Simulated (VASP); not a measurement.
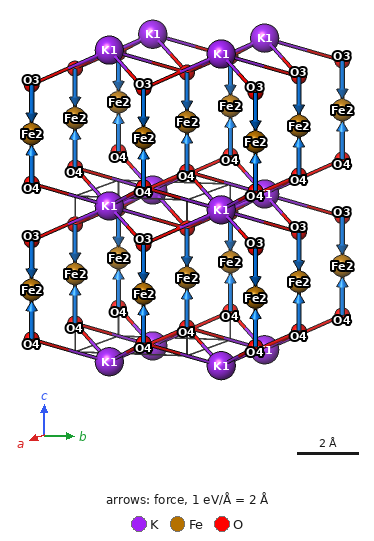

Starting geometry of solid KFeO2 (a generated structure, set up in Cmmm) with the computed forces as blue arrows. Style: ball-and-stick. Shown: the cell of the calculation, repeated 2 × 2 × 2 with one cell outlined, slightly off an axis.

The run lets cell and atoms move.

The calculation used VASP, Kohn-Sham DFT of a periodic cell, PBE, VASP PAW PBE potentials, recommended.

Input file:
```
PREC = Normal
ENCUT = 520
EDIFF = 1E-4
ISMEAR = 0
SIGMA = 0.15
LREAL = F
LASPH = T
NELM = 60
ALGO = Fast
ISIF = 3
LWAVE = F
LCHARG = F
ISPIN = 2
MAGMOM = 0 3 0 0
LORBIT = 11
LMAXMIX = 4
GGA = PE
IBRION = 2
NSW = 24
EDIFFG = -0.08
```

Launched with:
```bash
cat potpaw_PBE.64/K_sv/POTCAR potpaw_PBE.64/Fe/POTCAR potpaw_PBE.64/O/POTCAR > POTCAR
mpirun -np 1 vasp_std > vasp.out
```

**Is this structure relaxed? If not, where do the atoms go?**

It isn't relaxed: the largest force vector, on O atoms, is 0.66 eV/Å. The atoms end up moving mostly along the starting forces (cosine between the two patterns 1.00). The largest moves relative to the cell, 0.35 Å, are those of O3 and O4. O3 goes along −c. K and Fe stay in place. Cell: a = b 3.815 → 3.320 Å (−13.0 %), c 5.231 → 6.355 Å (+21.5 %), γ 99.1° → 91.9°. Volume −6.9 %. Among the contacts that change: K1–K1 3.815 → 3.320 Å, K1–O3 3.054 → 2.820 Å, K1–O3 (another image) 2.653 → 2.755 Å, Fe2–O3 1.663 → 1.674 Å. Among the angles between lasting bonds that change: K1–O4–K1 143.6° → 115.6°, K1–O4–K1 137.9° → 113.8°, K1–O4–Fe2 108.2° → 122.2°. The space group stays Cmmm (No. 65). Over 23 geometry steps the energy falls by 1.453 eV per cell of the calculation. The largest force component goes from 0.66 to 0.042 eV/Å. The pressure goes from 7.02 to −0.17 GPa.

Limits of the set-up: only the magnetic order of this start and cell was tried (total moment 2.5 μB per cell).

Cost: the PBE cell relaxation behind this (4 atoms in its input) needed 3.8 min on one MPI rank of Intel Xeon Platinum 8488C (Sapphire Rapids). The host was shared with other jobs, which can slow a run.
